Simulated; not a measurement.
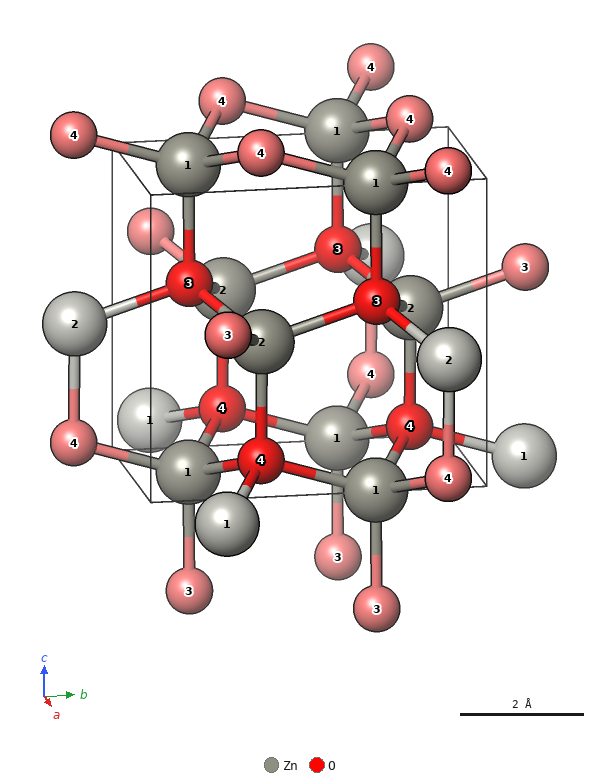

The input geometry (ball-and-stick view of the cell 2 times as large as that of the calculation, set on its symmetry axes, seen slightly off an axis; neighbours outside the cell are drawn fainter; atoms are numbered from 1 in the order of the input). Near neighbours in the crystal (not all of them lie inside the picture): Zn has 4 O at 2.00 to 2.01 Å; O has 4 Zn at 2.00 to 2.01 Å.

ZnO: band-structure calculation

The run: band-structure calculation of ZnO (4 atoms in the cell). Method and program: DFT, r2SCAN, plane waves, PAW, no spin polarisation.

The structure was built on a prototype by a generator. The geometry comes from this level: r2SCAN (a point of a series of strains). It belongs to a series of runs on one base structure; here: uniaxial_x strain +5.3%. Figures and captions count atoms from 1; the log counts them from 0 in places.

## Input file
```yaml
crystal:
  lattice:
    - [3.4064903979, 1.0e-10, 0.0]
    - [-1.703245199, 2.8018873799, 0.0]
    - [0.0, 0.0, 5.2109518246]
  atoms:
    - { symbol: Zn, position: [0.3307996556, 0.6615993111, -0.0053599358] }
    - { symbol: Zn, position: [0.6692003444, 0.3384006889, 0.4946400642] }
    - { symbol: O, position: [0.3277201848, 0.6554403695, 0.3803599358] }
    - { symbol: O, position: [0.6722798152, 0.3445596305, 0.8803599358] }
kpoints:
  mp_grid: { grid: [12, 12, 6] }
  band_path:
    path:
      - [0.0, 0.0, 0.0]
      - [0.5, 0.0, 0.0]
      - [0.3333333333, 0.3333333333, 0.0]
      - [0.0, 0.0, 0.5]
      - [0.5, 0.0, 0.5]
      - [0.3333333333, 0.3333333333, 0.5]
    npoints: 1
hamiltonian:
  xc: r2scan
scf:
  occupations: { method: fixed }
  n_extra_bands: 5
output:
  forces: true
  stress: true
  eigenvalues: true
```

Run on 4 threads of Arm Neoverse V2, 112 GiB of memory available, shared host.

Launch command:
```bash
dft run input.yaml --threads 4 --pin off --max-ram 3686MiB --backend cpu --events-out ev --progress --plain --runs-dir out
```

## Log
```
scf.n_extra_bands = 5 over 18 filled bands (N_el = 36.0): the run solves 23 bands
Engine: dft, aarch64-unknown-linux-gnu
Pseudopotentials: kind: paw
Pseudopotential: Zn, paw, valence charge 12, recommended cutoff 500 eV (meta_gga), Zn.paw
Pseudopotential: O, paw, valence charge 6, recommended cutoff 500 eV (meta_gga), O.paw
Functional definition: r2SCAN
  parameter k0 = 0.174
  parameter k1 = 0.065
  parameter a1 = 4.9479
  exchange = r2scan_x(k0 = k0, k1 = k1, a1 = a1)
  correlation = r2scan_c
Crystal: 4 atoms, lattice volume = 49.736 Å³
Basis set: ecut = 500 eV, 1255 PW (Γ), exchange–correlation on 100×96×160 points (64 copies of the dense FFT grid, shifted against one another)
Bands: 23, of which v1, the nominal top of the filled ones, is band 18 counted from 1 (17 counted from 0)
Symmetry: 4 space group operations
Space group: Cmc21 (ITA 36), of the structure as read, at distance tolerance 3.7e-5 Å
k-points: 172 of 864 (time reversal used)
Non-local potential: Zn, projectors of the file, l = 0: 2, l = 1: 2, l = 2: 3, l = 3: 1
Non-local potential: O, projectors of the file, l = 0: 2, l = 1: 2, l = 2: 1
PAW form: soft (Blöchl's): semilocal exchange-correlation on the pseudo side does not see the compensation charge
PAW frozen core: Zn, regenerated for the run's functional (the file was generated under x = pbe(κ = 0.804, μ = 0.2195149727645171), c = pbe(β = 0.06672455060314922))
PAW frozen core: O, regenerated for the run's functional (the file was generated under x = pbe(κ = 0.804, μ = 0.2195149727645171), c = pbe(β = 0.06672455060314922))
PAW one-centre angular grid: Zn, 590 points (default); XC on 261 of its mesh's 2673 points in the sphere
PAW one-centre angular grid: O, 302 points (default); XC on 160 Gauss nodes
Initial density: superposition of atomic densities (neutral atoms: chi_scale 0, normalization atom), corrected by the library's trained network
Initial wavefunctions: pseudopotential atomic-orbital guess
Functional: x = r2scan, c = r2scan; τ floored in thin density (d = 2e-4 eV/Å³)
SCF iter   1: F=—  HF=-7789.755204 eV  |F-HF|=—  |Δ(HF+E_count)|=         —  Δρ=1.97e-2  dr2=9.41e-2  dr2_τ=8.70e-2  ethr=1.77e-3  ⟨swp⟩=4.9  Hψ=15363  notcnv=0  defer=499
preconditioner: auto → Resta (q_TF=auto, 2.585 Å⁻¹)  ε∞=6.0  [insulator: Δε(μ)=1.265 eV  Ē_g=14.096 eV  n_scr=22 (ndim 8)  ℏωp=31.6 eV  f_vac=0.045  ε∞_Penn≈6.0]
SCF iter   2: F=—  HF=-7789.773218 eV  |F-HF|=—  |Δ(HF+E_count)|=   1.80e-2  Δρ=4.74e-3  dr2=8.83e-3  dr2_τ=6.71e-4  ethr=2.62e-4  ⟨swp⟩=2.2  Hψ=8506  notcnv=0  defer=504
SCF iter   3: F=—  HF=-7789.770722 eV  |F-HF|=—  |Δ(HF+E_count)|=   2.50e-3  Δρ=4.61e-3  dr2=5.15e-3  dr2_τ=2.13e-4  ethr=2.45e-5  ⟨swp⟩=2.0  Hψ=6882  notcnv=0  defer=516
SCF iter   4: F=—  HF=-7789.769601 eV  |F-HF|=—  |Δ(HF+E_count)|=   1.12e-3  Δρ=5.01e-4  dr2=1.14e-4  dr2_τ=3.14e-5  ethr=1.43e-5  ⟨swp⟩=3.0  Hψ=6763  notcnv=0  defer=516
SCF iter   5: F=—  HF=-7789.769665 eV  |F-HF|=—  |Δ(HF+E_count)|=   6.36e-5  Δρ=2.90e-4  dr2=2.26e-5  dr2_τ=2.31e-6  ethr=3.17e-7  ⟨swp⟩=2.8  Hψ=7632  notcnv=0  defer=341
SCF iter   6: F=—  HF=-7789.769691 eV  |F-HF|=—  |Δ(HF+E_count)|=   2.59e-5  Δρ=6.00e-5  dr2=2.52e-6  dr2_τ=6.98e-8  ethr=6.26e-8  ⟨swp⟩=2.8  Hψ=7813  notcnv=0  defer=172
SCF iter   7: F=—  HF=-7789.769691 eV  |F-HF|=—  |Δ(HF+E_count)|=   1.02e-9  Δρ=1.76e-5  dr2=1.20e-7  dr2_τ=1.14e-8  ethr=7.00e-9  ⟨swp⟩=2.1  Hψ=6363  notcnv=0  defer=172
SCF iter   8: F=-7789.769691 eV  HF=-7789.769691 eV  |F-HF|=3.57e-8  |Δ(HF+E_count)|=   2.85e-8  Δρ=9.40e-6  dr2=4.85e-8  dr2_τ=3.31e-9  ethr=2.78e-10  ⟨swp⟩=8.8  Hψ=19969  notcnv=0
SCF 1 converged in 8 iterations: F = -7789.769691 eV  dr2 = 4.85e-8
  greatest PAW one-centre occupation: 0.987 electrons in one spin orbital (limit 2), on the Zn atom at site 0 (counted from 0), in its partial waves of l = 2
NSCF: frozen V_eff on 6 k-points
SCF converged after 8 iterations
Free energy (F): -7789.769691 eV
Harris-Foulkes:  -7789.769691 eV  (|F-HF|=3.57e-8)
Internal energy: -7789.769691 eV  (E = F + TS)
E sigma→0 (E₀):  -7789.769691 eV
Fermi energy:    6.236084 eV
--- Per-component energies (eV) ---
  E_band       = 28.273754
  E_kinetic    = 609.875285
  E_local      = -4082.418126  (includes V_loc(G=0)·N_el)
  E_nonlocal   = 1342.378507
  E_hartree    = 1681.928224
  E_xc         = -391.522811
  E_vxc        = -314.114511  (∫ρ·V_xc dr)
  E_paw        = -4029.378961  (= ΣΔE_a)
  E_vpaw       = -910.428170  (= ΣTr[D̂ρ^β])
  E_aug_tail   = 0.001928  (compensation charges beyond the density's cutoff)
  E_vtau       = 19.131084  (kinetic-family band-sum trace: ∫τ·v_τ [+ j·A + Jᵃ·Aᵃ] dr)
  E_ewald      = -2920.204616
  E_core_change = -0.429119  (= ΣΔE_core)
  E_smearing   = -0.000000  (= −TS)
  E_closure    = 0.000000  (closes the sum)
  Σ components = -7789.769691   (vs F -7789.769691, Δ=0.00e0)
--- Forces (eV/Å), atoms counted from 1 ---
  atom   1  Zn     0.00000000    -0.00026974     0.00005455
  atom   2  Zn    -0.00000000     0.00026974     0.00005455
  atom   3  O     -0.00000000     0.00039865    -0.00013562
  atom   4  O      0.00000000    -0.00039865    -0.00013562
  max |Σ_I F_I| component: 1.62e-4 eV/Å
--- Stress (GPa, compression-positive) ---
      -10.433826      -0.000000      -0.000000
       -0.000000      -5.885961       0.000000
       -0.000000       0.000000      -5.162956
  P = ⅓ Tr σ = -7.1609 GPa (-71.609 kbar)
--- Band table (eV; the first three rows and the last of 172) ---
  k-point 0: bands = ["-12.4958", "-11.8383", "0.5481", "0.6389", "0.7043", "0.7271", "0.8135", "0.9731", "1.6755", "1.6925", "1.8736", "1.8884", "2.1504", "5.2943", "5.5162", "6.1196", "6.1256", "6.2361", "7.3655", "11.7525", "15.0628", "19.1187", "19.8930"]
  k-point 1: bands = ["-12.4535", "-11.8841", "0.5537", "0.6442", "0.6595", "0.7081", "0.7919", "0.7947", "1.6949", "1.7106", "1.8679", "1.8799", "2.5125", "5.3511", "5.5392", "5.6544", "6.0660", "6.1905", "7.9653", "11.5394", "15.2535", "19.1321", "19.8767"]
  k-point 2: bands = ["-12.3365", "-12.0077", "0.5632", "0.5733", "0.5736", "0.6619", "0.6634", "0.7494", "1.7444", "1.7552", "1.8468", "1.8520", "3.2368", "4.8417", "5.5053", "5.7085", "5.9183", "6.0641", "8.9884", "10.9323", "15.8611", "18.4448", "19.2264"]
  k-point 171: bands = ["-11.8132", "-11.8132", "0.4846", "0.4846", "0.9097", "0.9097", "1.1938", "1.1938", "1.7765", "1.7765", "1.9706", "1.9706", "2.7907", "2.7907", "4.1226", "4.1226", "5.0746", "5.0746", "13.1059", "13.1059", "15.5523", "15.5523", "16.4387"]
```

## File bands.tsv
```
# k_distance	band_0	band_1	band_2	band_3	band_4	band_5	band_6	band_7	band_8	band_9	band_10	band_11	band_12	band_13	band_14	band_15	band_16	band_17	band_18	band_19	band_20	band_21	band_22
# fermi_ev = 6.236084
# lock_threshold_ev = 1e-6
# [0, 0, 0] at k_distance = 0.000000
# [0.5, 0, 0] at k_distance = 1.079267
# [0.3333333333, 0.3333333333, 0] at k_distance = 1.718640
# [0, 0, 0.5] at k_distance = 3.132380
# [0.5, 0, 0.5] at k_distance = 4.211647
# [0.3333333333, 0.3333333333, 0.5] at k_distance = 4.851020
# levels_relative_to = fermi_ev
# free_energy_ev = -7789.769691
# largest_residual_norms_ev = 4.259e-4 5.050e-4 1.017e-3 1.231e-3 4.730e-4 5.338e-4 4.230e-4 6.287e-4 5.372e-4 6.597e-4 9.831e-4 8.396e-4 7.073e-4 1.010e-3 1.150e-3 1.430e-3 1.126e-3 1.228e-3 1.016e-3 5.917e-4 1.422e-3 1.357e-3 1.848e-3
0.000000	-18.731888	-18.074340	-5.688032	-5.597187	-5.531798	-5.508987	-5.422566	-5.262972	-4.560620	-4.543586	-4.362476	-4.347716	-4.085710	-0.941829	-0.719888	-0.116436	-0.110447	0.000000	1.129393	5.516452	8.826672	12.882650	13.656950
1.079267	-18.156282	-17.953500	-5.795875	-5.552307	-5.346893	-5.012494	-4.949411	-4.857044	-4.497112	-4.407895	-4.328339	-4.259332	-3.713477	-3.549620	-2.751373	-2.134604	-1.257336	-0.806764	6.200675	7.252906	8.229222	8.871191	11.079691
1.718640	-17.999746	-17.996740	-5.610334	-5.302763	-5.280081	-4.876951	-4.631997	-4.625462	-4.582426	-4.489028	-4.436344	-4.396436	-3.731150	-3.520672	-3.496154	-1.863557	-1.846656	-1.688286	7.900150	8.002284	8.346479	8.560680	11.174771
3.132380	-18.409937	-18.409937	-5.730858	-5.730858	-5.624756	-5.624756	-5.536176	-5.536176	-4.432646	-4.432646	-4.429342	-4.429342	-2.194835	-2.194835	-0.522737	-0.522737	-0.348305	-0.348305	3.797184	3.797184	10.698029	10.698029	13.251112
4.211647	-18.046535	-18.046535	-5.941641	-5.941641	-5.163230	-5.163230	-5.081713	-5.081713	-4.387364	-4.387364	-4.307276	-4.307276	-3.745086	-3.745086	-1.438497	-1.438497	-1.254934	-1.254934	6.191169	6.191169	8.738365	8.738365	11.847032
4.851020	-17.988603	-17.988603	-5.595176	-5.595176	-5.358041	-5.358041	-4.938881	-4.938881	-4.525719	-4.525719	-4.089168	-4.089168	-3.640550	-3.640550	-2.650452	-2.650452	-1.116858	-1.116858	8.335725	8.335725	8.578277	8.578277	9.216609
```

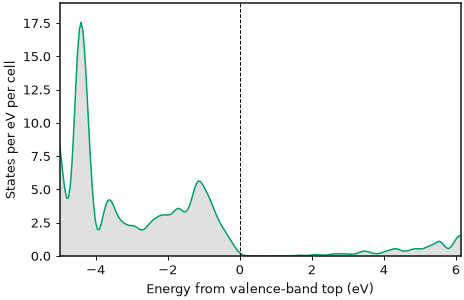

Density of states (the curve is built from the levels of the k mesh with Gaussians 0.3 eV wide, which also blur the band edges), with energies from the valence-band top. There is a gap of 1.13 eV on the k-point mesh. Small ripples come from the finite k-point mesh.

## Results in brief

```csv
quantity,value
outcome,converged
space group (tolerance 0.01 Å),Cmc2₁ (36)
electrons treated,36
free energy,−7789.7697 eV
Fermi energy,6.236 eV
gap on the k-point mesh,1.13 eV
pressure,−7.16 GPa
largest force (length of the vector),under 0.001 eV/Å
wall time,14 s (CPU time 51 s)
peak memory,0.61 GiB
```
